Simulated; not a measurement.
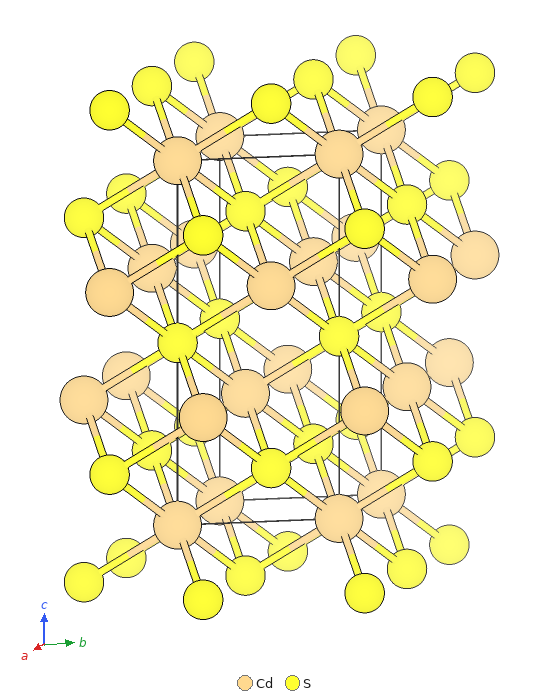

Ball-and-stick representation of a periodic structure, projected slightly off an axis. The lines enclose the conventional unit cell; boundary atoms appear with their images. Neighbours across the faces are drawn wherever a bond reaches them.

CdS, space group R-3m (No. 166), a = 4.080 Å, b = 4.080 Å, c = 8.978 Å, α = 90.00°, β = 90.00°, γ = 120.00°. The model was built from a structure type filled with these elements by a generator (whether the compound takes this form wasn't checked). The cell was then strained or its atoms displaced on purpose. It was run through an electronic-structure code as a DFT input.

This one geometry was computed with an electronic-structure code (DFT, plane waves, PAW) at three levels of theory: PBE, HSE06 and r2SCAN. It was relaxed with r2SCAN and then strained.

Which level gives the highest pressure at this volume, and what does that say about its equilibrium volume?

Highest: PBE (-2.7 GPa), which points to the largest equilibrium volume. Lowest, with the smallest volume: HSE06 (-4.5 GPa) and r2SCAN (-4.5 GPa). Levels within 0.5 GPa of each other can't be told apart.

How does the band gap change with the level of theory?

PBE: a gap of 0.06 eV, indirect; r2SCAN: a gap of 0.52 eV, indirect; HSE06: a gap of 1.01 eV, indirect.

Collect the results in a table.

| level | cutoff (eV) | k-mesh of the run's cell | gap (eV) | pressure (GPa) |
| --- | --- | --- | --- | --- |
| PBE | 420 | 8×8×8 | 0.06 | -2.7 |
| HSE06 | 420 | 6×6×6 | 1.01 | -4.5 |
| r2SCAN | 500 | 8×8×8 | 0.52 | -4.5 |

Gaps are taken on the k-mesh, the band path or extra points of each run.

Wall-clock times with 2 atoms in the input: PBE single point, 1.9 s; r2SCAN single point, 3.6 s; HSE06 single point, 63 s. They ran on 4 threads of Arm Neoverse N1. Launch command: `dft run input.yaml --threads 4 --pin off --max-ram 3686MiB --backend cpu --events-out ev --progress --plain --runs-dir out`. This isn't a like-for-like benchmark. The hosts were shared with other jobs. The program was a development build.
